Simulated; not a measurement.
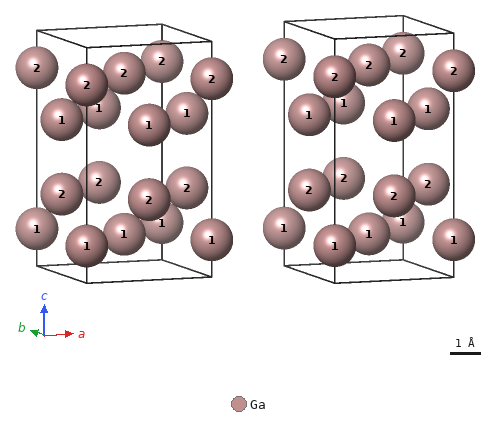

Two geometries of a crystal of Ga (built on the C_69 type), drawn at one scale. One is the start of a relaxation, the other its converged end. The picture is a spheres-only view of the conventional cell (4 times the calculation's cell), seen slightly off an axis. Lengths and directions refer to the drawn axes.

Level of theory: DFT PBE, scalar-relativistic, plane waves, PAW. Settings: plane-wave cutoff 420 eV; k-point mesh 18 × 18 × 18; occupations gaussian; smearing width 0.1 eV; no spin polarisation; cell and atoms relaxed; force threshold 0.01 eV/Å; at most 80 steps.

Which one is relaxed?

The left one is the relaxed one. Case: C type (Fmmm, No. 69). The largest moves relative to the cell, 0.031 Å, are those of Ga1 and Ga2. Ga1 goes along +c. Cell: a 4.255 → 4.473 Å (+5.1 %), b 4.770 → 4.697 Å (−1.5 %), c 8.239 → 7.947 Å (−3.5 %). Volume −0.1 %. Some distances before and after: Ga1–Ga2 2.860 → 2.765 Å, Ga1–Ga2 (another image) 2.541 → 2.514 Å, Ga1–Ga2 (another image) 2.649 → 2.671 Å. Among the angles between lasting bonds that change: Ga2–Ga1–Ga2 106.9° → 113.7°, Ga2–Ga1–Ga2 126.6° → 123.1°, Ga2–Ga1–Ga2 113.0° → 116.3°. The space group stays Fmmm (No. 69). Over 7 accepted moves (9 points after the start) the energy falls by 5.8 meV per atom. Largest force component: 0.085 eV/Å at the start, 0.0041 eV/Å at the end. Pressure: −0.32 GPa at the start and 0.02 GPa at the end. The line search rejected the trial step at point 7 of the run, counted from 0. The SCF was repeated once at an unchanged geometry on a basis and grid sized afresh for the cell, which shifted the energy by less than 0.05 meV per atom at most. The run took about 4 core-minutes on a shared host.
